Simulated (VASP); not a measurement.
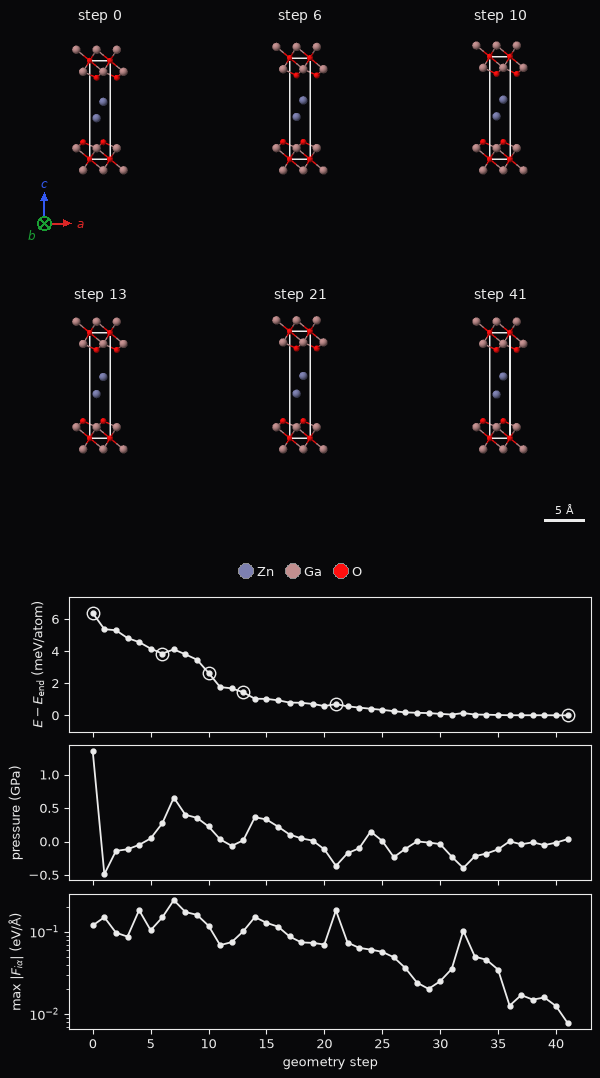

Frames of a relaxation of solid Zn$_{2}$Ga$_{2}$O$_{3}$ (a generated structure, set up in P-3m1), marked on the history of the run. Style: ball-and-stick. Shown: the cell of the calculation, along the b axis.

The run lets cell and atoms move.

Method: VASP 6.6.1, Kohn-Sham DFT of a periodic cell, PBE, VASP PAW PBE potentials, recommended.

The input:
```
ALGO = Normal ; EDIFF = 1E-6
EDIFFG = -0.01 ; ENCUT = 520
GGA = PE ; IBRION = 2
ISIF = 3 ; ISMEAR = 0
KPAR = 4 ; LASPH = T
LCHARG = F ; LREAL = F
LWAVE = F ; NELM = 120
NSW = 90 ; PREC = Accurate
SIGMA = 0.1
```

Command:
```bash
cat potpaw_PBE.64/Zn/POTCAR potpaw_PBE.64/Ga_d/POTCAR potpaw_PBE.64/O/POTCAR > POTCAR
mpirun -np 4 vasp_std > vasp.out
```

**What happens along the run?**

After 41 geometry steps the energy has fallen by 6.4 meV per atom. Largest force component: 0.12 eV/Å at the start, 0.0078 eV/Å at the end. The pressure goes from 1.35 to 0.04 GPa. The largest moves relative to the cell, 0.13 Å, are those of O atoms. Largest moves by element: O 0.13 Å, Ga 0.09 Å, Zn 0.03 Å. The drawn cell changes as follows: a = b 2.996 → 2.980 Å (−0.5 %), c 12.620 → 13.521 Å (+7.1 %); the volume changes by +6.0 %. The space group stays P-3m1 (No. 164). From step 0 to 6: Ga atoms move most (0.02 Å), volume +2.1 %, energy −2.5 meV per atom. From step 6 to 10: O atoms move most (0.04 Å), volume +1.3 %, energy −1.2 meV per atom. From step 10 to 13: O atoms move most (0.08 Å), volume +3.0 %, energy −1.2 meV per atom. From step 13 to 21: Zn atoms move most (0.03 Å), volume +1.2 %, energy −0.7 meV per atom. From step 21 to 41: O atoms move most (0.04 Å), volume −1.7 %, energy −0.7 meV per atom.

Limits of the set-up: without a dispersion correction the spacing of layers or molecules that only dispersion holds together is unreliable.

Run time: the PBE cell relaxation behind this (7 atoms in its input) needed 27 min on 4 MPI ranks of Intel Xeon Platinum 8559C (Emerald Rapids). The host was shared, so the time is rough.
